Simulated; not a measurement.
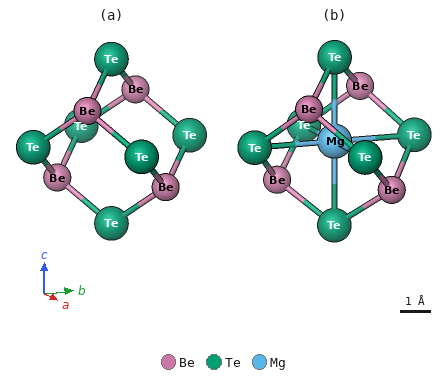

Left: perfect BeTe. Right: the same region with one point defect, after relaxing the atoms in a supercell of 64 sites. A ball-and-stick model of the atoms within 3.8 Å of one point, seen slightly off an axis.

All numbers below come from DFT, PBEsol, PAW, plane waves. (plane-wave cutoff 420 eV; k-point mesh 1 × 1 × 1; mesh shifted by (0.25, 0.25, 0.25); no spin polarisation) Fermi-Dirac smearing of 0.01 eV. A uniform background neutralises the charged cell. The axes drawn are those of the host's conventional cell.

### Which defect is it?

An extra magnesium atom is put between the host's atoms (an interstitial).

The charge state of the cell is +2.

### How does the lattice respond?

The Mg atom starts with 4 Be at 2.43 Å, 6 Te at 2.80 Å around its place and ends with 4 Be at 2.57 to 2.58 Å, 6 Te at 2.86 to 2.87 Å. Of the host's atoms, a beryllium atom moves furthest from its site, by 0.16 Å.

Limits of the set-up: the cell is charged, on a uniform background, and energies carry no finite-size correction.

The PBEsol relaxation behind this (65 atoms in its input) needed 4.2 s (wall time) on one NVIDIA GB200 GPU, with 8 threads of Arm Neoverse V2. The machine was shared, and the program was a development build.
